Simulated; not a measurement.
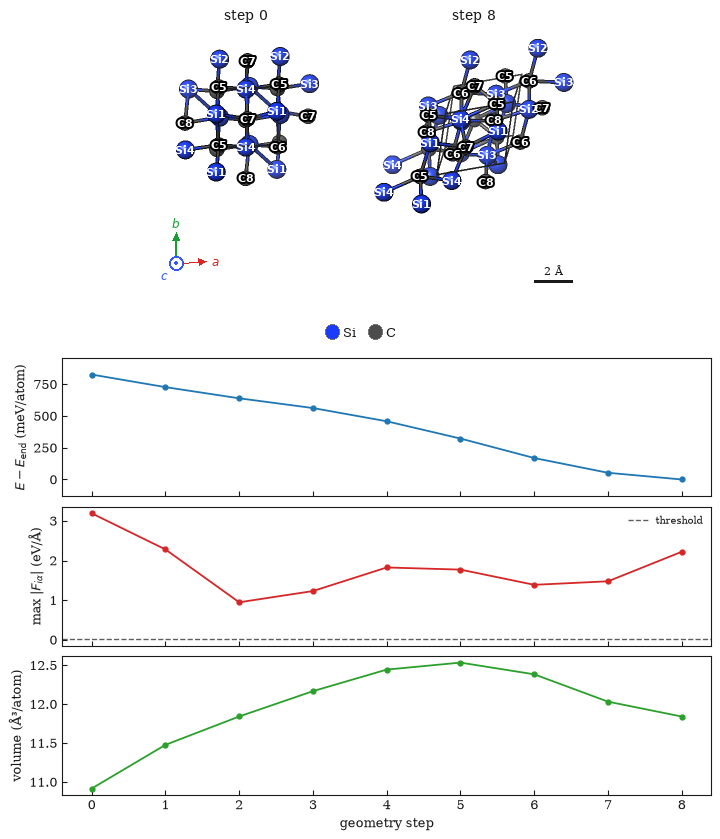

First and last geometry of a relaxation of a crystal of SiC (built on the litharge type) (coarse preliminary run), with the history of the run. A ball-and-stick model of the cell of the calculation, seen along the c axis.

Level of theory: DFT r2SCAN, scalar-relativistic, plane waves, PAW. Settings: plane-wave cutoff 500 eV; k-point mesh 8 × 8 × 4; occupations gaussian; smearing width 0.1 eV; no spin polarisation; cell and atoms relaxed; force threshold 0.015 eV/Å; at most 120 steps.

**Did the run converge, and what did it change?**

The run was cut off at its time limit before the relaxation converged, so the last structure is only a point on the way. The atom that moves furthest relative to the cell is Si4 (1.24 Å roughly along [−1 −1 0]). Largest moves by element: Si 1.24 Å, C 1.04 Å. The drawn cell changes as follows: a 3.253 → 3.695 Å (+13.6 %), b 3.117 → 3.380 Å (+8.4 %), c 8.628 → 8.591 Å (−0.4 %), α 92.6° → 111.7°, β 89.8° → 97.6°, γ 87.5° → 71.8°; the volume changes by +8.5 %. Some distances before and after: Si2–Si4 3.037 → 4.531 Å, Si2–Si4 (another image) 3.035 → 4.455 Å, Si1–Si3 2.994 → 4.337 Å, Si1–Si3 (another image) 2.921 → 4.157 Å. New near contacts form, among them: C5–C7 (2.13 → 1.53 Å), Si2–Si4 (2.88 → 2.40 Å). Among the angles between lasting bonds that change: Si2–C8–Si3 125.3° → 85.3°, Si2–C6–Si3 121.8° → 85.1°, Si1–Si3–C8 149.7° → 113.6°. The space group stays P1 (No. 1). After 8 geometry steps the energy has fallen by 827 meV per atom. The largest force component goes from 3.2 to 2.2 eV/Å. Pressure: 10.19 GPa at the start and −3.61 GPa at the end.

Cost: the r2SCAN cell relaxation behind this (8 atoms in its input) was stopped at its time limit after 9.4 min of wall time on one thread of Arm Neoverse V2, with a peak memory of 0.64 GiB. Command: `dft run input.yaml --threads 1 --pin off --max-ram 3072MiB --backend cpu --events-out ev --progress --plain --runs-dir out`. The host was shared, and the program was a development build.
